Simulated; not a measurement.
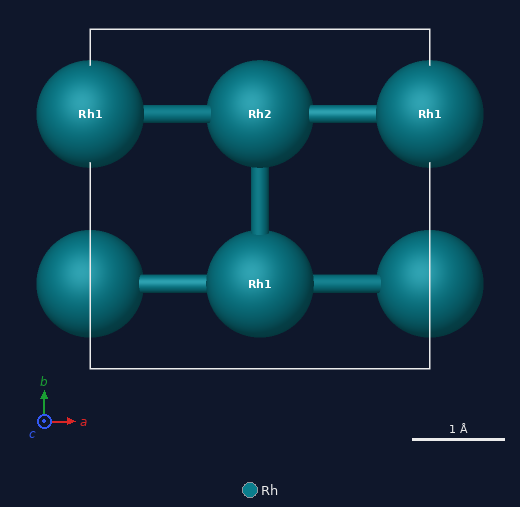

The structure as given in the input (ball-and-stick view of the cell 2 times as large as that of the calculation, set on its symmetry axes, along the c axis; atoms are numbered from 1 in the order of the input). An atom can appear more than once, as a periodic image.

# Run report: Rh, single-point calculation

Rh (I4₁/amd, 2 atoms in the cell), computed with DFT, PBE, PAW with the program's default frozen-core files, scalar-relativistic, no spin polarisation.

It belongs to a series of runs on one base structure; here: volume scaled by 0.45, PAW files. Figures and captions count atoms from 1; the log counts them from 0 in places.

Input:
```yaml
crystal:
  lattice:
    - [-1.8583664088, 1.8583664088, 1.01751239]
    - [1.8583664088, -1.8583664088, 1.01751239]
    - [1.8583664088, 1.8583664088, -1.01751239]
  atoms:
    - { symbol: Rh, position: [-0.375, -0.125, -0.25] }
    - { symbol: Rh, position: [0.375, 0.125, 0.25] }
kpoints:
  mp_grid: { grid: [18, 18, 18] }
scf:
  occupations: { method: fermi_dirac, width: 0.08 }
hamiltonian:
  xc: pbe
  pseudopotentials: { kind: paw }
output:
  forces: true
  stress: true
  eigenvalues: true
  populations: true
  write_density: true
  write_potential: true
  elf: true
  volumetric_format: npy
```

Launch command:
```bash
dft run input.yaml --threads 1 --pin off --max-ram 2048MiB --backend cpu --events-out ev --progress --plain --runs-dir out
```

Output:
```
Engine: dft, aarch64-unknown-linux-gnu
Pseudopotentials: kind: paw
Pseudopotential: Rh, paw, valence charge 17, recommended cutoff 420 eV (normal), Rh.paw
Functional definition: PBE
  parameter kappa = 0.804
  parameter beta = 0.06672455060314922
  exchange = pbe_x(kappa = kappa, mu = beta*pi^2/3)
  correlation = pbe_c(beta = beta)
Crystal: 2 atoms, lattice volume = 14.056 Å³
Basis set: ecut = 420 eV, 263 PW (Γ), exchange–correlation on 40×40×40 points (8 copies of the dense FFT grid, shifted against one another)
Bands: 21, of which v1, the nominal top of the filled ones, is band 17 counted from 1 (16 counted from 0)
Symmetry: 16 space group operations
Space group: I41/amd (ITA 141), of the structure as read, at distance tolerance 2.4e-5 Å
k-points: 480 of 5832
Non-local potential: Rh, projectors of the file, l = 0: 3, l = 1: 2, l = 2: 2, l = 3: 1
PAW form: soft (Blöchl's): semilocal exchange-correlation on the pseudo side does not see the compensation charge
PAW one-centre angular grid: Rh, 590 points (default); XC on 64 Gauss nodes
Initial density: superposition of atomic densities (neutral atoms: chi_scale 0, normalization atom), corrected by the library's trained network
Initial wavefunctions: pseudopotential atomic-orbital guess
Functional: x = pbe(κ = 0.804, μ = 0.2195149727645171), c = pbe(β = 0.06672455060314922)
SCF iter   1: F=—  HF=-12777.272886 eV  |F-HF|=—  |Δ(HF+E_count)|=         —  Δρ=8.68e-2  dr2=3.74e-1  ethr=1.77e-3  ⟨swp⟩=6.1  Hψ=49697  notcnv=0
preconditioner: auto → none  [metal: Δε(μ)=0.006 eV  Ē_g=32.589 eV  σ=0.080 eV  W_gap=0.02  n_scr=4 (ndim 8)  ℏωp=54.2 eV  f_vac=0.000  D(μ)=1.12/eV (n_scr^D=16)  sad-step TF]
SCF iter   2: F=—  HF=-12777.152096 eV  |F-HF|=—  |Δ(HF+E_count)|=   1.21e-1  Δρ=4.64e-2  dr2=1.25e-1  ethr=1.10e-3  ⟨swp⟩=2.0  Hψ=15439  notcnv=0  defer=21
SCF iter   3: F=—  HF=-12777.061359 eV  |F-HF|=—  |Δ(HF+E_count)|=   9.07e-2  Δρ=4.76e-3  dr2=7.83e-4  ethr=3.68e-4  ⟨swp⟩=2.5  Hψ=16940  notcnv=0  defer=21
SCF iter   4: F=—  HF=-12777.062588 eV  |F-HF|=—  |Δ(HF+E_count)|=   1.23e-3  Δρ=8.87e-4  dr2=4.72e-5  ethr=2.30e-6  ⟨swp⟩=2.2  Hψ=19051  notcnv=0  defer=21
SCF iter   5: F=—  HF=-12777.062562 eV  |F-HF|=—  |Δ(HF+E_count)|=   2.58e-5  Δρ=2.22e-4  dr2=2.84e-6  ethr=1.39e-7  ⟨swp⟩=2.4  Hψ=19736  notcnv=0  defer=21
SCF iter   6: F=-12777.062561 eV  HF=-12777.062561 eV  |F-HF|=1.53e-8  |Δ(HF+E_count)|=   5.40e-7  Δρ=4.35e-5  dr2=7.00e-8  ethr=2.94e-10  ⟨swp⟩=11.2  Hψ=90227  notcnv=0
SCF 1 converged in 6 iterations: F = -12777.062561 eV  dr2 = 7.00e-8
  greatest PAW one-centre occupation: 1.010 electrons in one spin orbital (limit 2), on the Rh atom at site 1 (counted from 0), in its partial waves of l = 1
```

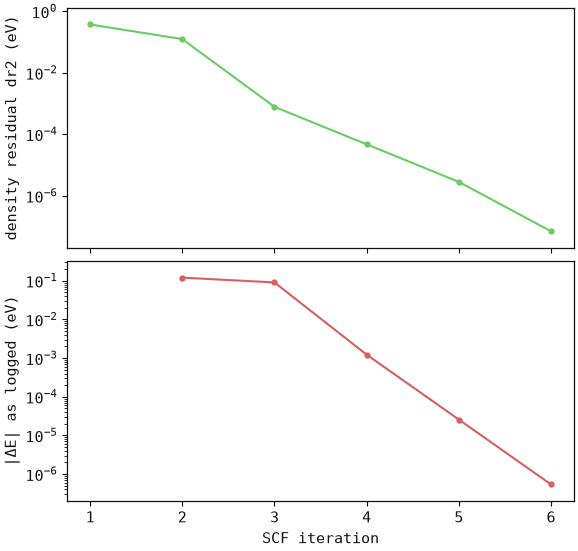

Convergence of the self-consistent field: density residual dr2 and size of the energy change against the SCF iteration. The residual falls at every step.

```
SCF converged after 6 iterations
Free energy (F): -12777.062561 eV
Harris-Foulkes:  -12777.062561 eV  (|F-HF|=1.53e-8)
Internal energy: -12777.039086 eV  (E = F + TS)
E sigma→0 (E₀):  -12777.050823 eV
Entropy (-TS):   -0.023475 eV (-11.738 meV/atom)
Fermi energy:    49.407000 eV
--- Per-component energies (eV) ---
  E_band       = 611.287990
  E_kinetic    = 1254.987415
  E_local      = -1593.482613  (includes V_loc(G=0)·N_el)
  E_nonlocal   = 758.727591
  E_hartree    = 678.036707
  E_xc         = -468.135944
  E_vxc        = -590.432269  (∫ρ·V_xc dr)
  E_paw        = -7197.468722  (= ΣΔE_a)
  E_vpaw       = -574.588705  (= ΣTr[D̂ρ^β])
  E_aug_tail   = 0.001926  (compensation charges beyond the density's cutoff)
  E_ewald      = -6209.705447
  E_smearing   = -0.023475  (= −TS)
  E_closure    = 0.000000  (closes the sum)
  Σ components = -12777.062561   (vs F -12777.062561, Δ=0.00e0)
--- Forces (eV/Å), atoms counted from 1 ---
  atom   1  Rh    -0.00000000     0.00000000     0.00000000
  atom   2  Rh    -0.00000000     0.00000000     0.00000000
  max |Σ_I F_I| component: 2.50e-16 eV/Å
--- Stress (GPa, compression-positive) ---
     1078.750637       0.000000       0.000000
        0.000000    1078.750637      -0.000000
        0.000000      -0.000000    1078.554958
  P = ⅓ Tr σ = 1078.6854 GPa (10786.854 kbar)
--- Band table (eV; the first three rows and the last of 480) ---
  k-point 0: bands = ["-34.4172", "-31.2644", "-3.7947", "-3.7947", "1.6431", "1.7234", "1.9430", "1.9430", "31.6369", "35.5219", "37.0817", "37.7215", "38.2497", "45.9029", "45.9029", "46.1489", "46.1489", "52.6940", "55.9718", "60.7640", "60.7640"]
  k-point 1: bands = ["-34.3945", "-31.2898", "-3.7636", "-3.7631", "1.5321", "1.7269", "1.8829", "2.0001", "31.7511", "35.6131", "37.1630", "37.6694", "38.2346", "45.9406", "46.0057", "46.2270", "46.2467", "52.5255", "55.3677", "60.5662", "61.3499"]
  k-point 2: bands = ["-34.3273", "-31.3651", "-3.6709", "-3.6684", "1.2941", "1.7062", "1.7372", "2.0787", "32.0906", "35.8846", "37.3210", "37.5258", "38.2808", "46.0449", "46.2977", "46.4550", "46.5172", "52.0400", "54.0609", "59.9781", "62.5854"]
  k-point 479: bands = ["-32.7955", "-32.7955", "-5.1315", "-5.1315", "1.6197", "1.6197", "2.7658", "2.7658", "37.2968", "37.2968", "39.6683", "39.6683", "44.7798", "44.7798", "46.2372", "46.2372", "47.4982", "47.4982", "50.2576", "50.2576", "66.8217"]
--- Löwdin populations: 2 sites ---
  site symbol       q [e]
     0     Rh     16.8913
     1     Rh     16.8913
  spilling = 0.006394 (of n_electrons = 34.000000)
```

File populations.tsv:
```
# site	symbol	l	j	q
# orbitals = lowdin
# n_electrons = 34.000000
# spilling = 0.006394
0	Rh	0_4S	-	1.953769
0	Rh	0_5S	-	0.565533
0	Rh	1_4P	-	5.961198
0	Rh	2_4D	-	8.410795
1	Rh	0_4S	-	1.953769
1	Rh	0_5S	-	0.565533
1	Rh	1_4P	-	5.961198
1	Rh	2_4D	-	8.410795
```

File rho_z.tsv:
```
# z_ang	rho[e/angstrom^3]
# format = dft-planar-average/11
# lattice	-1.858366409	1.858366409	1.017512390
# lattice	1.858366409	-1.858366409	1.017512390
# lattice	1.858366409	1.858366409	-1.017512390
# sites	2
# site	45	-0.000000000	-0.929183204	-0.254378098
# site	45	0.000000000	0.929183204	0.254378098
0.000000	1.665581e0
0.140911	1.811439e0
0.281822	2.193110e0
0.422734	2.654281e0
0.563645	3.021330e0
0.704556	3.163020e0
0.845467	3.021330e0
0.986378	2.654281e0
1.127289	2.193110e0
1.268201	1.811439e0
1.409112	1.665581e0
1.550023	1.811439e0
1.690934	2.193110e0
1.831845	2.654281e0
1.972756	3.021330e0
2.113668	3.163020e0
2.254579	3.021330e0
2.395490	2.654281e0
2.536401	2.193110e0
2.677312	1.811439e0
```

File v_z.tsv:
```
# z_ang	v_es[eV]	v_tot[eV]
# format = dft-planar-average/11
# xc	pbe
# density_cutoff_ev	1680
# datasets	Rh=:simpson_from_first_knot:soft
# lattice	-1.858366409	1.858366409	1.017512390
# lattice	1.858366409	-1.858366409	1.017512390
# lattice	1.858366409	1.858366409	-1.017512390
# sites	2
# site	45	-0.000000000	-0.929183204	-0.254378098
# site	45	0.000000000	0.929183204	0.254378098
0.000000	2.224095e1	4.831760e0
0.140911	2.143648e1	3.891644e0
0.281822	1.928391e1	1.362929e0
0.422734	1.661624e1	-1.796816e0
0.563645	1.458819e1	-4.223810e0
0.704556	1.387092e1	-5.088438e0
0.845467	1.458819e1	-4.223810e0
0.986378	1.661624e1	-1.796816e0
1.127289	1.928391e1	1.362929e0
1.268201	2.143648e1	3.891644e0
1.409112	2.224095e1	4.831760e0
1.550023	2.143648e1	3.891644e0
1.690934	1.928391e1	1.362929e0
1.831845	1.661624e1	-1.796816e0
1.972756	1.458819e1	-4.223810e0
2.113668	1.387092e1	-5.088438e0
2.254579	1.458819e1	-4.223810e0
2.395490	1.661624e1	-1.796816e0
2.536401	1.928391e1	1.362929e0
2.677312	2.143648e1	3.891644e0
```

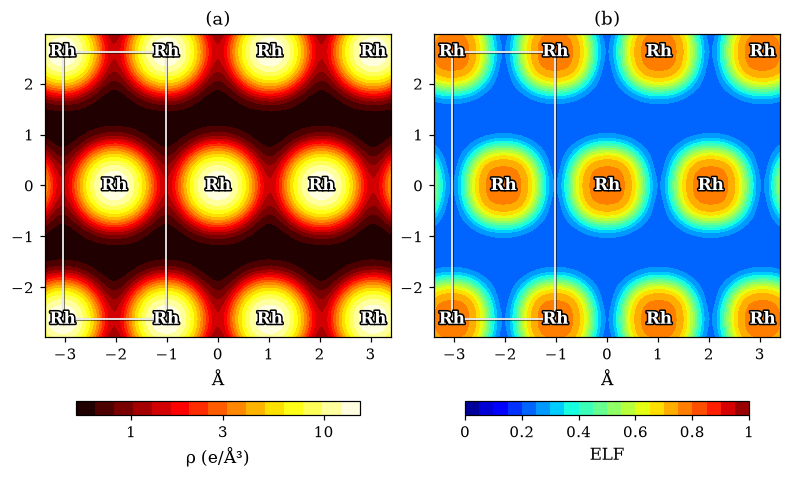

(a) valence charge density (pseudo); (b) electron localisation function on the (110) plane of the conventional cell. The section cuts through Rh sites. Rh–Rh (2.04 Å): the density is about 1.3 e/Å³ at the midpoint; the ELF is about 0.25 at the midpoint; no localised pair between them. Away from the nuclei the density in this plane falls to 0.52 e/Å³ at its lowest. The strong features right at Rh lie inside the PAW spheres (semicore, d or f shells) and say nothing about bonding. In a PAW calculation such maps are meaningful between the atoms, not at the nuclei.

Results in brief:

```json
{"quantity": "outcome", "value": "converged"}
{"quantity": "space group (tolerance 0.01 Å)", "value": "I4₁/amd (141)"}
{"quantity": "electrons treated", "value": "34"}
{"quantity": "free energy", "value": "−12777.0626 eV"}
{"quantity": "Fermi energy", "value": "49.407 eV"}
{"quantity": "pressure", "value": "1078.69 GPa"}
{"quantity": "largest force (length of the vector)", "value": "under 0.001 eV/Å"}
{"quantity": "hardware", "value": "1 thread of Arm Neoverse V1, 24 GiB of memory available, shared host"}
{"quantity": "wall time", "value": "13 s"}
{"quantity": "peak memory", "value": "0.37 GiB"}
```

The cell is under a pressure of 1079 GPa at this level, so it is not at its volume of zero pressure.
